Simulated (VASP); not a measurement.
## Geometry relaxation, with input and output: GaN (part 2 of 2)

Continued. System: GaN (2 atoms in the cell). Method: Kohn-Sham DFT of a periodic cell, LDA, VASP PAW LDA potentials, recommended, no spin polarisation (VASP 6.6.1); cutoff 600 eV, 12×12×1 k-mesh, Gaussian smearing of 0.03 eV. 

Geometry of the input (Å; fractional positions):
```
3.2000  0.0000  0.0000
-1.6000  2.7713  0.0000
0.0000  0.0000  16.0000
Ga 0.3333  0.6667  0.5000
N  0.6667  0.3333  0.5000
```

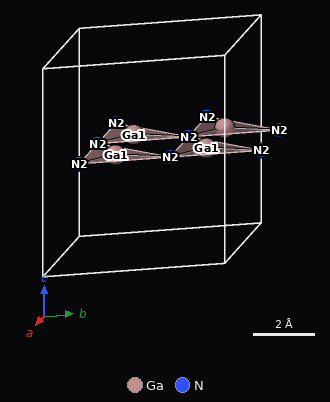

Figure 1. The geometry at step 2 of the log (polyhedral view of the 2 × 2 repeat of the cell, with the vacuum cut short, seen slightly off an axis; polyhedra are completed across the faces of the cell; atoms are numbered from 1 in the order of the input).

Parts of OUTCAR, continued:
```
   k-points           NKPTS =     19   k-points in BZ     NKDIM =     19   number of bands    NBANDS=     13
   number of dos      NEDOS =    301   number of ions     NIONS =      2
   total plane-waves  NPLWV = 100352
   dimension x,y,z NGX =    28 NGY =   28 NGZ =  128
   dimension x,y,z NGXF=    56 NGYF=   56 NGZF=  256
   ions per type =               1   1
   NGX,Y,Z   is equivalent  to a cutoff of  14.55, 14.55, 13.30 a.u.
   NGXF,Y,Z  is equivalent  to a cutoff of  29.09, 29.09, 26.60 a.u.
 SYSTEM =  GaN
   PREC   = accura    normal or accurate (medium, high low for compatibility)
   ISTART =      0    job   : 0-new  1-cont  2-samecut
   ICHARG =      2    charge: 1-file 2-atom 10-const
   ISPIN  =      1    spin polarized calculation?
   LNONCOLLINEAR =      F non collinear calculations
   LSORBIT =      F    spin-orbit coupling
   LASPH  =      T    aspherical Exc in radial PAW
   ENCUT  =  600.0 eV  44.10 Ry    6.64 a.u.   6.39  6.39 31.96*2*pi/ulx,y,z
   NELM   =    120;   NELMIN=  2; NELMDL= -5     # of ELM steps
   EDIFF  = 0.1E-06   stopping-criterion for ELM
   LREAL  =      F    real-space projection
   EDIFFG = -.5E-02   stopping-criterion for IOM
   NSW    =     40    number of steps for IOM
   IBRION =      2    ionic relax: 0-MD 1-quasi-New 2-CG
   NFREE  =      1    steps in history (QN), initial steepest desc. (CG)
   ISIF   =      3    stress and relaxation
   ISYM   =      2    0-nonsym 1-usesym 2-fastsym
   POTIM  = 0.5000    time-step for ionic-motion
   TEBEG  =    0.0;   TEEND  =   0.0 temperature during run
   PSTRESS=    0.0 pullay stress
   NELECT =      18.0000    total number of electrons
   NUPDOWN=      -1.0000    fix difference up-down
   EMIN   =  10.00;   EMAX   =-10.00  energy-range for DOS
   EFERMI =   0.00;   METHOD = LEGACY
   ISMEAR =     0;   SIGMA  =   0.03  broadening in eV -4-tet -1-fermi 0-gaus
   EFERMI_NEDOS =   21; number of points for ismear=-14 and -15
   IALGO  =     68    algorithm
   IMIX   =      4    mixing-type and parameters
     AMIX     =   0.40;   BMIX     =  1.00
     AMIX_MAG =   1.60;   BMIX_MAG =  1.00
  volume/ion in A,a.u.               =      70.94       478.76
  Fermi-wavevector in a.u.,A,eV,Ry     =   0.822588  1.554465  9.206386  0.676650
  Thomas-Fermi vector in A             =   1.933949
   LORBIT       =      0    0 simple, 1 ext, 2 COOP (PROOUT), +10 PAW based schemes
   GGA     = CA    functional components
   LHFCALC =     F    Hartree Fock is set to
   AEXX    =    0.0000 exact exchange contribution
   IVDW    =     0    specifies the selected vdW correction
   LEPSILON=     F    determine dielectric tensor
   LRPA    =     F    only Hartree local field effects (RPA)
 conjugate gradient relaxation of ions
 non-spin polarized calculation
 RMM-DIIS sequential band-by-band and
 Gauss-broadening in eV      SIGMA  =   0.03
  energy-cutoff  :      600.00
  volume of cell :      141.89
 maximum number of plane-waves:      4775
 NGX is ok and might be reduce to    28
   NGX = 13   NGY = 13   NGZ = 63

--------------------------------------- Ionic step        1  -------------------------------------------

 number of electron      18.0000003 magnetization

 Free energy of the ion-electron system (eV)
  ---------------------------------------------------
  ext. energy  EPLUGINS =         0.00000000
  ---------------------------------------------------
  free energy    TOTEN  =       -12.92652443 eV

  energy without entropy =      -12.92652443  energy(sigma->0) =      -12.92652443

------------------------ aborting loop because EDIFF is reached ----------------------------------------

  FORCE on cell =-STRESS in cart. coord.  units (eV):
  Direction    XX          YY          ZZ          XY          YZ          ZX
  --------------------------------------------------------------------------------------
  -------------------------------------------------------------------------------------
  Total       -1.4452212     -1.4452212     -0.0243599      0.0000000      0.0000000     -0.0000000
  in kB      -16.3190302    -16.3190301     -0.2750647      0.0000000      0.0000000     -0.0000000
  external PRESSURE =     -10.9710417 kB  Pullay stress =       0.0000000 kB

 VOLUME and BASIS-vectors are now :
 -----------------------------------------------------------------------------
  energy-cutoff  :      600.00
  volume of cell :      141.89
      direct lattice vectors                 reciprocal lattice vectors
     3.200000000  0.000000000  0.000000000     0.312500000  0.180421959  0.000000000
    -1.600000000  2.771281290  0.000000000     0.000000000  0.360843919  0.000000000
     0.000000000  0.000000000 16.000000000     0.000000000  0.000000000  0.062500000

 POSITION                                       TOTAL-FORCE (eV/Angst)
 -----------------------------------------------------------------------------------
     -0.00000      1.84752      8.00000        -0.000000      0.000000      0.000000
      1.60000      0.92376      8.00000         0.000000     -0.000000      0.000000
 -----------------------------------------------------------------------------------
    total drift:                               -0.000443      0.000256      0.000000

  FREE ENERGIE OF THE ION-ELECTRON SYSTEM (eV)
  ---------------------------------------------------
  free  energy   TOTEN  =       -12.9265244334 eV

  energy  without entropy=      -12.9265244334  energy(sigma->0) =      -12.92652443

--------------------------------------- Ionic step        2  -------------------------------------------

 number of electron      18.0000001 magnetization

------------------------ aborting loop because EDIFF is reached ----------------------------------------

  FORCE on cell =-STRESS in cart. coord.  units (eV):
  Direction    XX          YY          ZZ          XY          YZ          ZX
  --------------------------------------------------------------------------------------
  -------------------------------------------------------------------------------------
  Total        2.9163555      2.9163555     -0.0295114      0.0000000      0.0000000     -0.0000000
  in kB       35.3525242     35.3525242     -0.3577413      0.0000000      0.0000000     -0.0000000
  external PRESSURE =      23.4491023 kB  Pullay stress =       0.0000000 kB

 VOLUME and BASIS-vectors are now :
 -----------------------------------------------------------------------------
  energy-cutoff  :      600.00
  volume of cell :      132.17
      direct lattice vectors                 reciprocal lattice vectors
     3.088445907  0.000000000  0.000000000     0.323787442  0.186938767  0.000000000
    -1.544222954  2.674672612  0.000000000     0.000000000  0.373877534  0.000000000
     0.000000000  0.000000000 16.000000000     0.000000000  0.000000000  0.062500000

 POSITION                                       TOTAL-FORCE (eV/Angst)
 -----------------------------------------------------------------------------------
     -0.00000      1.78312      8.00000         0.000000      0.000000      0.000000
      1.54422      0.89156      8.00000         0.000000      0.000000      0.000000
 -----------------------------------------------------------------------------------
    total drift:                               -0.000413      0.000239      0.000000

  FREE ENERGIE OF THE ION-ELECTRON SYSTEM (eV)
  ---------------------------------------------------
  free  energy   TOTEN  =       -12.8804858003 eV

  energy  without entropy=      -12.8804858003  energy(sigma->0) =      -12.88048580

--------------------------------------- Ionic step        3  -------------------------------------------

 number of electron      18.0000001 magnetization

------------------------ aborting loop because EDIFF is reached ----------------------------------------

  FORCE on cell =-STRESS in cart. coord.  units (eV):
  Direction    XX          YY          ZZ          XY          YZ          ZX
  --------------------------------------------------------------------------------------
  -------------------------------------------------------------------------------------
  Total       -0.0323537     -0.0323537     -0.0263272      0.0000000      0.0000000      0.0000000
  in kB       -0.3745437     -0.3745437     -0.3047774      0.0000000      0.0000000      0.0000000
  external PRESSURE =      -0.3512883 kB  Pullay stress =       0.0000000 kB

 VOLUME and BASIS-vectors are now :
 -----------------------------------------------------------------------------
  energy-cutoff  :      600.00
  volume of cell :      138.40
      direct lattice vectors                 reciprocal lattice vectors
     3.160392110  0.000000000  0.000000000     0.316416434  0.182683113  0.000000000
    -1.580196055  2.736979851  0.000000000     0.000000000  0.365366226  0.000000000
     0.000000000  0.000000000 16.000000000     0.000000000  0.000000000  0.062500000

 POSITION                                       TOTAL-FORCE (eV/Angst)
 -----------------------------------------------------------------------------------
     -0.00000      1.82465      8.00000         0.000000      0.000000      0.000000
      1.58020      0.91233      8.00000        -0.000000      0.000000      0.000000
 -----------------------------------------------------------------------------------
    total drift:                               -0.000432      0.000250      0.000000

  FREE ENERGIE OF THE ION-ELECTRON SYSTEM (eV)
  ---------------------------------------------------
  free  energy   TOTEN  =       -12.9451823213 eV

  energy  without entropy=      -12.9451823213  energy(sigma->0) =      -12.94518232

--------------------------------------- Ionic step        4  -------------------------------------------

 number of electron      18.0000001 magnetization

 Free energy of the ion-electron system (eV)
  ---------------------------------------------------
  ext. energy  EPLUGINS =         0.00000000
  ---------------------------------------------------
  free energy    TOTEN  =       -12.94519103 eV

  energy without entropy =      -12.94519103  energy(sigma->0) =      -12.94519103

 E-fermi :  -3.7456     XC(G=0):  -2.8492     alpha+bet : -2.1981

 val. band max:       -3.9319006831   @ k =   0.3333   0.3333   0.0000
 cond. band min:      -1.4968206219   @ k =   0.0000   0.0000   0.0000
 fundamental gap:      2.4350800612
 Fermi energy:        -3.7456294241

 k-point     1 :       0.0000    0.0000    0.0000
  band No.  band energies     occupation
      1     -19.3284      2.00000
      2     -17.3953      2.00000
      3     -17.3953      2.00000
      4     -17.0704      2.00000
      5     -17.0704      2.00000
      6     -16.3434      2.00000
      7      -6.7089      2.00000
      8      -4.1578      2.00000
      9      -4.1577      2.00000
     10      -1.4968      0.00000
     11       1.1175      0.00000
     12       1.5215      0.00000
     13       2.5116      0.00000

 k-point     2 :       0.0833   -0.0000    0.0000
  band No.  band energies     occupation
      1     -19.2706      2.00000
      2     -17.3968      2.00000
      3     -17.3730      2.00000
      4     -17.0804      2.00000
      5     -17.0718      2.00000
      6     -16.3065      2.00000
      7      -6.5920      2.00000
      8      -4.7722      2.00000
      9      -4.3111      2.00000
     10      -1.0732      0.00000
     11       1.2018      0.00000
     12       1.6967      0.00000
     13       2.6856      0.00000

 k-point     3 :       0.1667   -0.0000    0.0000
  band No.  band energies     occupation
      1     -19.1172      2.00000
      2     -17.3931      2.00000
      3     -17.3111      2.00000
      4     -17.1075      2.00000
      5     -17.0757      2.00000
      6     -16.1887      2.00000
      7      -6.2531      2.00000
      8      -6.0336      2.00000
      9      -4.7060      2.00000
     10      -0.3188      0.00000
     11       1.4097      0.00000
     12       2.1738      0.00000
     13       3.1631      0.00000

 k-point     4 :       0.2500   -0.0000    0.0000
  band No.  band energies     occupation
      1     -18.9258      2.00000
      2     -17.3678      2.00000
      3     -17.2241      2.00000
      4     -17.1435      2.00000
      5     -17.0811      2.00000
      6     -15.9686      2.00000
      7      -7.4460      2.00000
      8      -5.7317      2.00000
      9      -5.2000      2.00000
     10       0.4305      0.00000
     11       1.5660      0.00000
     12       2.8412      0.00000
     13       3.6347      0.00000

 k-point     5 :       0.3333   -0.0000    0.0000
  band No.  band energies     occupation
      1     -18.7663      2.00000
      2     -17.3188      2.00000
      3     -17.1784      2.00000
      4     -17.1339      2.00000
      5     -17.0864      2.00000
      6     -15.6323      2.00000
      7      -8.7799      2.00000
      8      -5.6546      2.00000
      9      -5.1090      2.00000
     10       1.0710      0.00000
     11       1.4133      0.00000
     12       3.4738      0.00000
     13       4.2390      0.00000

 [... the levels of 13 k-points are left out ...]

 k-point    19 :       0.3333    0.3333    0.0000
  band No.  band energies     occupation
      1     -18.5446      2.00000
      2     -17.3120      2.00000
      3     -17.1917      2.00000
      4     -17.1318      2.00000
      5     -17.0493      2.00000
      6     -14.6432      2.00000
      7      -9.6317      2.00000
      8      -8.4213      2.00000
      9      -3.9319      2.00000
     10       1.1361      0.00000
     11       3.7167      0.00000
     12       4.9510      0.00000
     13       5.5217      0.00000

------------------------ aborting loop because EDIFF is reached ----------------------------------------

  FORCE on cell =-STRESS in cart. coord.  units (eV):
  Direction    XX          YY          ZZ          XY          YZ          ZX
  --------------------------------------------------------------------------------------
  -------------------------------------------------------------------------------------
  Total        0.0024727      0.0024727     -0.0198432      0.0000000      0.0000000      0.0000000
  in kB        0.0286393      0.0286393     -0.2298301      0.0000000      0.0000000      0.0000000
  external PRESSURE =      -0.0575172 kB  Pullay stress =       0.0000000 kB

 VOLUME and BASIS-vectors are now :
 -----------------------------------------------------------------------------
  energy-cutoff  :      600.00
  volume of cell :      138.33
      direct lattice vectors                 reciprocal lattice vectors
     3.159599951  0.000000000  0.000000000     0.316495764  0.182728915  0.000000000
    -1.579799976  2.736293822  0.000000000     0.000000000  0.365457829  0.000000000
     0.000000000  0.000000000 16.000000000     0.000000000  0.000000000  0.062500000

 POSITION                                       TOTAL-FORCE (eV/Angst)
 -----------------------------------------------------------------------------------
     -0.00000      1.82420      8.00000        -0.000000      0.000000      0.000000
      1.57980      0.91210      8.00000         0.000000     -0.000000      0.000000
 -----------------------------------------------------------------------------------
    total drift:                               -0.000432      0.000250      0.000000

  FREE ENERGIE OF THE ION-ELECTRON SYSTEM (eV)
  ---------------------------------------------------
  free  energy   TOTEN  =       -12.9451910325 eV

  energy  without entropy=      -12.9451910325  energy(sigma->0) =      -12.94519103

 reached required accuracy - stopping structural energy minimisation
```

CONTCAR:
```
GaN
   1.00000000000000
     3.1595999513795565    0.0000000000000000    0.0000000000000000
    -1.5797999756897783    2.7362938216604933    0.0000000000000000
     0.0000000000000000    0.0000000000000000   16.0000000000000000
  Ga              N
     1     1
Direct
     0.3333330000000032    0.6666669999999968    0.5000000000000000
     0.6666669999999968    0.3333330000000032    0.5000000000000000

  0.00000000E+00  0.00000000E+00  0.00000000E+00
  0.00000000E+00  0.00000000E+00  0.00000000E+00
```

Trajectory as extended XYZ (Å, eV, eV/Å), 4 frames, from step=0 to step=3:
```
2
Lattice="3.2000 0.0000 0.0000 -1.6000 2.7713 0.0000 0.0000 0.0000 16.0000" Properties=species:S:1:pos:R:3:forces:R:3 step=0 energy=-12.92652
Ga    0.0000    1.8475    8.0000    0.0000   0.0000   0.0000
N     1.6000    0.9238    8.0000    0.0000   0.0000   0.0000
2
Lattice="3.0884 0.0000 0.0000 -1.5442 2.6747 0.0000 0.0000 0.0000 16.0000" Properties=species:S:1:pos:R:3:forces:R:3 step=1 energy=-12.88049
Ga    0.0000    1.7831    8.0000    0.0000   0.0000   0.0000
N     1.5442    0.8916    8.0000    0.0000   0.0000   0.0000
2
Lattice="3.1604 0.0000 0.0000 -1.5802 2.7370 0.0000 0.0000 0.0000 16.0000" Properties=species:S:1:pos:R:3:forces:R:3 step=2 energy=-12.94518
Ga    0.0000    1.8247    8.0000    0.0000   0.0000   0.0000
N     1.5802    0.9123    8.0000    0.0000   0.0000   0.0000
2
Lattice="3.1596 0.0000 0.0000 -1.5798 2.7363 0.0000 0.0000 0.0000 16.0000" Properties=species:S:1:pos:R:3:forces:R:3 step=3 energy=-12.94519
Ga    0.0000    1.8242    8.0000    0.0000   0.0000   0.0000
N     1.5798    0.9121    8.0000    0.0000   0.0000   0.0000
```

Timing: the LDA cell relaxation behind this (2 atoms in its input) needed 2.5 min on 2 MPI ranks of Intel Xeon Platinum 8488C (Sapphire Rapids). Command: `mpirun -np 2 vasp_std > vasp.out`. The host was shared with other jobs, which can slow a run.
